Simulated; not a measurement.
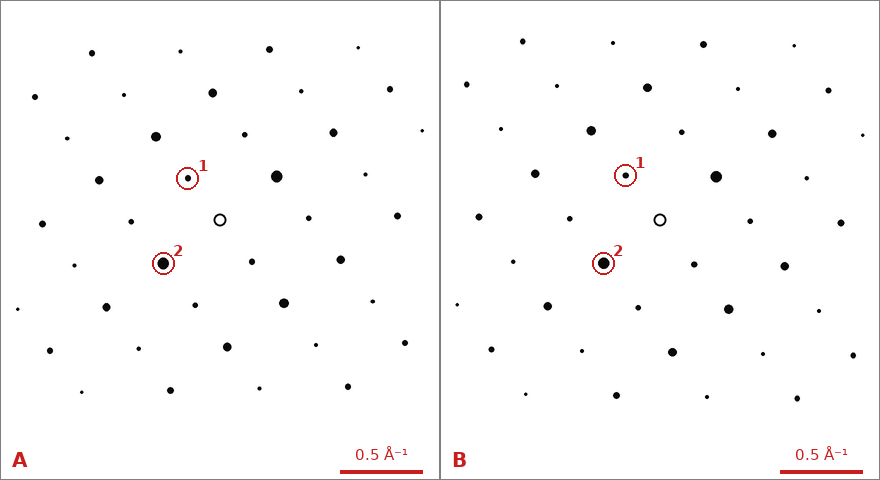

Kinematic electron diffraction patterns (120 kV, B = 0.5 Å², same scale) along [011] of the run's own cell, for the start and the end of one relaxation of ZnAg with the program, DFT PBE, scalar-relativistic, plane waves, PAW. k mesh 20×20×14. The start is a generated model structure, and the relaxation ends in the nearest stationary point of its symmetry, not necessarily the ground state. Spot 1 is -1 0 0 and spot 2 is 0 -1 1 in both.

Start structure:

```
CELL_PARAMETERS angstrom
2.89420 0.00000 0.00000
0.00000 2.89420 0.00000
0.00000 0.00000 3.79346
ATOMIC_POSITIONS crystal
Zn 0.50000 0.50000 0.50000
Ag 0.00000 0.00000 0.00000
```

Which pattern belongs to the start structure, and which to the relaxed one?

Answer. B is the start: its cell gives d(1) = 2.894 Å, d(2) = 2.301 Å and an angle of 90.0°. A is the relaxed structure, with d(1) = 3.102 Å (+7.2 %), d(2) = 2.278 Å (-1.0 %) and 90.0°.

What did the relaxation do to the structure and the energy?

Answer. The volume changed by +1.6 % to 16.15 Å³ an atom; the fractional coordinates hardly changed; the space group stayed P4/mmm (No. 123); the free energy fell by 5.7 meV an atom. Relaxed cell: a = 3.102 Å, b = 3.102 Å, c = 3.357 Å, α = 90.00°, β = 90.00°, γ = 90.00°.

Timing: the PBE cell relaxation behind this (2 atoms in its input) took 5.6 min on one thread of Intel Xeon at 2.7 GHz, with a peak memory of 0.6 GiB. Command: `dft run input.yaml --threads 1 --pin off --max-ram 2560MiB --backend cpu --events-out ev --progress --plain --runs-dir out`. The host was shared, and the program was a development build.
